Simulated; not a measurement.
Cu4O3 (R-3m, No. 166): the end point of a relaxation with DFT PBE, scalar-relativistic, plane waves, PAW; the starting structure was generated, so it need not be a known form of this composition.

```yaml
crystal:
  lattice:
    - [2.94380, 0.00000, 0.00000]
    - [-1.47190, 2.54940, 0.00000]
    - [0.00000, 0.00000, 28.15572]
  atoms:
    - { symbol: Cu, position: [0.00000, 0.00000, 0.86589] }
    - { symbol: Cu, position: [0.33333, 0.66667, 0.80077] }
    - { symbol: Cu, position: [0.00000, 0.00000, 0.71133] }
    - { symbol: Cu, position: [0.33333, 0.66667, 0.95534] }
    - { symbol: O, position: [0.00000, 0.00000, 0.00000] }
    - { symbol: O, position: [0.66667, 0.33333, 0.91198] }
    - { symbol: O, position: [0.66667, 0.33333, 0.75468] }
    - { symbol: Cu, position: [0.66667, 0.33333, 0.19923] }
    - { symbol: Cu, position: [0.00000, 0.00000, 0.13411] }
    - { symbol: Cu, position: [0.66667, 0.33333, 0.04466] }
    - { symbol: Cu, position: [0.00000, 0.00000, 0.28867] }
    - { symbol: O, position: [0.66667, 0.33333, 0.33333] }
    - { symbol: O, position: [0.33333, 0.66667, 0.24532] }
    - { symbol: O, position: [0.33333, 0.66667, 0.08802] }
    - { symbol: Cu, position: [0.33333, 0.66667, 0.53256] }
    - { symbol: Cu, position: [0.66667, 0.33333, 0.46744] }
    - { symbol: Cu, position: [0.33333, 0.66667, 0.37799] }
    - { symbol: Cu, position: [0.66667, 0.33333, 0.62201] }
    - { symbol: O, position: [0.33333, 0.66667, 0.66667] }
    - { symbol: O, position: [0.00000, 0.00000, 0.57865] }
    - { symbol: O, position: [0.00000, 0.00000, 0.42135] }
```

**What will a Z-contrast image along [310] show? Simulated incoherent Z contrast: every atom adds Z^1.7 spread by a probe of 0.50 Å full width; channelling and multiple scattering are left out. The probe carries 25 % of its weight in a tail 2.5 times as wide. The display is stretched by a gamma of 0.65; percentages refer to the linear signal. Shot noise and a slight drift were added.**

The columns repeat on an oblique net of 0.96 × 9.39 Å with an angle of 92° (plane group p2). The brightest columns hold 1 Cu per repeat; in falling brightness follow 1 O (about 10 %). Brightness is counted from the darkest point of the image. The shortest distance between visible columns is 0.96 Å in projection. Along the beam the structure repeats every 7.79 Å (by the cell; the image doesn't show it).

| column | atoms along the beam per repeat | peak brightness |
| --- | --- | --- |
| Cu | 1 Cu | 100 % |
| O | 1 O | 10 % |

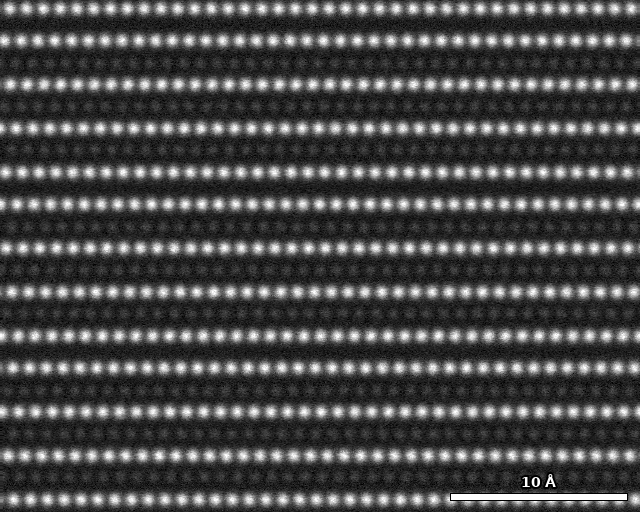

The simulated image.

Time and hardware: the PBE cell relaxation behind this (7 atoms in its input) took 25 min of wall time on one thread (processor not recorded). The command was `dft run input.yaml --threads 1 --pin off --max-ram 2560MiB --backend cpu --events-out ev --progress --plain --runs-dir out`. The program was a development build.
